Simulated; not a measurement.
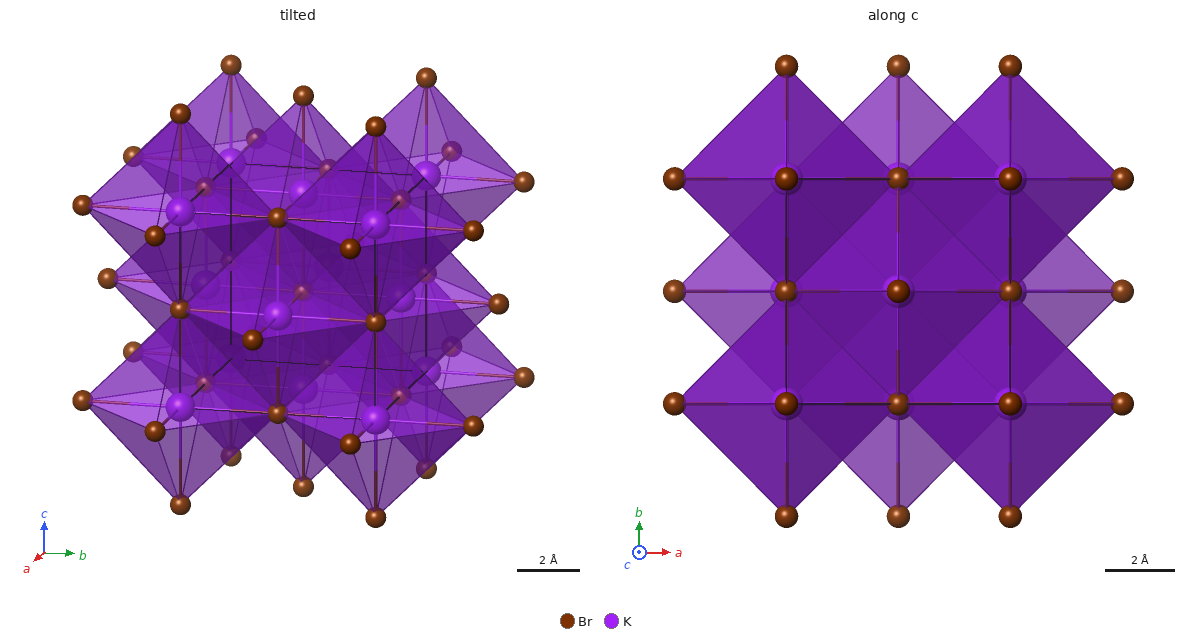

Drawn in the polyhedral manner and seen slightly off an axis and along the c axis. The frame is the drawn cell (a repeat of the simulation cell); atoms at its boundary are shown with their periodic copies. Some neighbours outside the box are added.

KBr, a = 6.571 Å, b = 6.604 Å, c = 6.604 Å, α = 90.00°, β = 90.00°, γ = 90.00°. Strictly the space group is I4/mmm (No. 139, within 0.01 Å). It is a distorted form of a face-centred cubic structure, space group Fm-3m (No. 225) within 0.25 Å: rock salt (NaCl type). Provenance: a structure type filled with these elements by a generator (whether the compound takes this form wasn't checked). The cell was then strained or its atoms displaced on purpose. An electronic-structure calculation with the program was run on it.

This one geometry was computed with an electronic-structure code (DFT, plane waves, PAW) at three levels of theory: PBE, r2SCAN and HSE06. It was relaxed with r2SCAN and then strained.

How does the band gap change with the level of theory?

PBE: a gap of 4.44 eV, direct; r2SCAN: a gap of 5.08 eV, direct; HSE06: a gap of 5.61 eV, direct.

Collect the results in a table.

| level | cutoff (eV) | k-mesh of the run's cell | gap (eV) | pressure (GPa) |
| --- | --- | --- | --- | --- |
| PBE | 420 | 6×6×6 | 4.44 | 0.8 |
| r2SCAN | 500 | 6×6×6 | 5.08 | 0.1 |
| HSE06 | 420 | 4×4×4 | 5.61 | 0.5 |

Gaps are taken on the k-mesh, the band path or extra points of each run.

Wall time of the runs with 2 atoms in the input: PBE single point, 0.63 s; r2SCAN single point, 1.2 s; HSE06 single point, 7.5 s. They ran on 4 threads of Intel Xeon 6975P-C (Granite Rapids). Launch command: `dft run input.yaml --threads 4 --pin off --max-ram 4608MiB --backend cpu --events-out ev --progress --plain --runs-dir out`. Each time covers all that its run computed. The hosts were shared, so the times are rough. The program was a development build.
